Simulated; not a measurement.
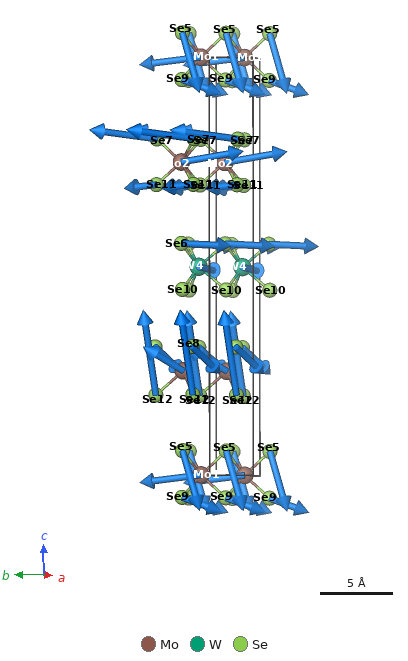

This is a relaxation of solid Mo3WSe8 (a generated structure, set up in P1) (coarse preliminary run). The starting structure is drawn; blue arrows show the displacements (the part carried along by the change of the cell is left out), 50 times their true length.

Style: ball-and-stick. Shown: the cell of the calculation, repeated 1 × 2 × 1 with one cell outlined, from a free direction.

Method: DFT PBE, scalar-relativistic, plane waves, PAW.

Input file:
```yaml
crystal:
  lattice:
    - [3.3463206088, 0.0050814499, 0.0132400668]
    - [-1.6687596397, 2.8638289431, 0.0011669194]
    - [0.1209450541, 0.0821362455, 29.3944860141]
  atoms:
    - { symbol: Mo, position: [0.6517067176, 0.2977032894, 0.0010978671] }
    - { symbol: Mo, position: [0.3536965413, 0.6958937774, 0.7492304008] }
    - { symbol: Mo, position: [0.3339446178, 0.6512293864, 0.2493356641] }
    - { symbol: W, position: [0.6478809736, 0.3448027953, 0.4992907089] }
    - { symbol: Se, position: [0.3458864617, 0.6705283644, 0.0585064116] }
    - { symbol: Se, position: [0.3329012161, 0.6934936647, 0.5544388255] }
    - { symbol: Se, position: [0.6670049501, 0.2989106557, 0.8042796206] }
    - { symbol: Se, position: [0.6552919368, 0.3466742571, 0.3066144721] }
    - { symbol: Se, position: [0.3464601799, 0.6825758607, 0.9464595586] }
    - { symbol: Se, position: [0.3318032047, 0.6702350553, 0.4442424371] }
    - { symbol: Se, position: [0.6571850045, 0.3153085286, 0.6949449814] }
    - { symbol: Se, position: [0.676238196, 0.3326443651, 0.1915590522] }
basis:
  ecutwfc: 420
kpoints:
  mp_grid: { grid: [6, 6, 1] }
hamiltonian:
  xc: pbe
scf:
  occupations: { method: gaussian, width: 0.1 }
  lower_state_search: "off"
output:
  forces: true
  stress: true
  eigenvalues: true
relax:
  adjacent_minimum: "off"
  f_tol: 0.025
  max_steps: 60
  cell: { stress_tol: 0.25 }
```

Command:
```bash
dft run input.yaml --threads 4 --pin off --max-ram 8192MiB --backend cpu --events-out ev --progress --plain --runs-dir out
```

**Atoms of which element are displaced furthest, and by how much?**

Selenium: up to 0.13 Å, against 0.09 Å for molybdenum.

**What happened in the run?**

The atom that moves furthest relative to the cell is Se12 (0.13 Å along [−2 1 1]). By element the largest moves are Se 0.13 Å, Mo 0.09 Å, W 0.06 Å. Cell: a 3.346 → 3.320 Å (−0.8 %), b 3.315 → 3.321 Å (+0.2 %), c 29.395 → 30.371 Å (+3.3 %), β 89.5° → 89.9°, γ 120.1° → 120.0°. Volume +2.9 %. Among the contacts that change: Mo2–Se7 2.375 → 2.542 Å, Mo2–Se11 2.381 → 2.542 Å, Mo1–Se9 2.392 → 2.542 Å, Mo1–Se5 2.637 → 2.542 Å. Bond angles that change, for instance: Se7–Mo2–Se11 128.1° → 135.7°, Se7–Mo2–Se11 129.3° → 135.7°, Se5–Mo1–Se9 130.0° → 135.7°. The space group stays P1 (No. 1). Over 3 accepted moves (4 points after the start) the energy falls by 0.725 eV per cell of the calculation. Largest force component: 3.2 eV/Å at the start, 0.0081 eV/Å at the end. The pressure goes from 2.68 to 0.01 GPa. The SCF was repeated once at an unchanged geometry on a basis and grid sized afresh for the cell, which shifted the energy by 1.0 meV per cell of the calculation at most. The run took 100 s on 4 threads of Arm Neoverse V2, with other jobs on the host, peak memory 1.2 GiB.

Limits of the set-up: without a dispersion correction the spacing of layers or molecules that only dispersion holds together is unreliable.
